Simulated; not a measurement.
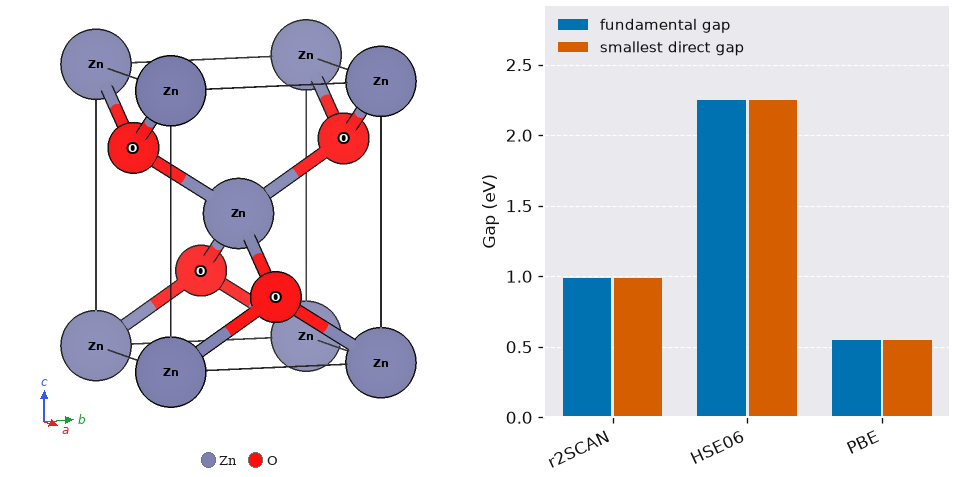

Gaps of ZnO, space group I-4m2 (No. 119), 2 atoms in the cell, zincblende type, epitaxial (xy) strain +4.0%, at several levels of theory on one cell (plane waves and PAW; edges over the mesh and the special points).

**How does the gap depend on the level, and does its kind change?**

In rising order: PBE 0.55 eV, r2SCAN 0.99 eV and HSE06 2.25 eV. It is direct at every level.

Run times: 3 timed runs behind this (inputs of 2 atoms) took 0.89 to 13 s of wall time each, on 4 threads (processor not recorded). The program was a development build.
